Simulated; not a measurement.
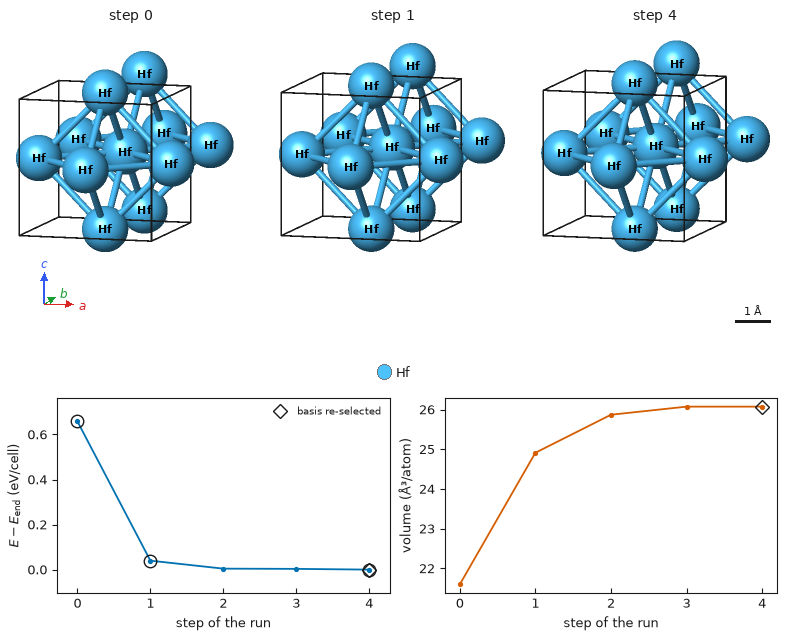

Frames of a relaxation of solid Hf (a generated structure, set up in Pm-3m) (coarse preliminary run), marked on the history of the run. A ball-and-stick model of the cell of the calculation, repeated 1 × 2 × 1 with one cell outlined, seen slightly off an axis.

Method: DFT PBE, scalar-relativistic, plane waves, PAW.

Input
```yaml
crystal:
  lattice:
    - [4.01634579, 0.0, 0.0]
    - [0.0, 4.01634579, 0.0]
    - [0.0, 0.0, 4.01634579]
  atoms:
    - { symbol: Hf, position: [0.0, 0.5, 0.5] }
    - { symbol: Hf, position: [0.5, 0.0, 0.5] }
    - { symbol: Hf, position: [0.5, 0.5, 0.0] }
basis:
  ecutwfc: 420
kpoints:
  mp_grid: { grid: [4, 4, 4] }
hamiltonian:
  xc: pbe
scf:
  occupations: { method: gaussian, width: 0.1 }
  lower_state_search: "off"
output:
  forces: true
  stress: true
  eigenvalues: true
relax:
  adjacent_minimum: "off"
  f_tol: 0.04
  max_steps: 70
  cell: { stress_tol: 0.4 }
```

Run as
```bash
dft run input.yaml --threads 1 --pin off --max-ram 2560MiB --backend cpu --events-out ev --progress --plain --runs-dir out
```

**Describe the path.**

No atom moves by more than 0.005 Å relative to the cell. Cell: a = b = c 4.016 → 4.277 Å (+6.5 %). Volume +20.7 %. Near-neighbour distances that change, for instance: Hf1–Hf2 2.840 → 3.024 Å. The space group stays Pm-3m (No. 221). The energy falls by 0.658 eV per cell of the calculation in 3 accepted moves (4 points after the start). All forces vanish by symmetry, so only the cell relaxes. The pressure goes from 17.99 to 0.05 GPa. At 1 point the geometry stayed and the basis and grid were re-selected for the new cell (energy shift of 3.3 meV per cell of the calculation at most each time). Cost: 20 s on 1 thread of Arm Neoverse N1, with other jobs on the host, peak memory 0.33 GiB. From step 0 to 1: volume +15.3 %, energy −0.618 eV per cell of the calculation. From step 1 to 4: volume +4.7 %, energy −39.8 meV per cell of the calculation.

| step | E − E(0), meV/atom | pressure, GPa | volume, Å³/atom | note |
| --- | --- | --- | --- | --- |
| 0 | 0.00 | 17.99 | 21.596 |  |
| 1 | -206.05 | 3.50 | 24.911 |  |
| 2 | -217.86 | 0.59 | 25.868 |  |
| 3 | -218.19 | 0.02 | 26.072 |  |
| 4 | -219.30 | 0.05 | 26.072 | same geometry, new basis |

Limits of the set-up: the k-point mesh is coarse for a cell with partly filled bands.
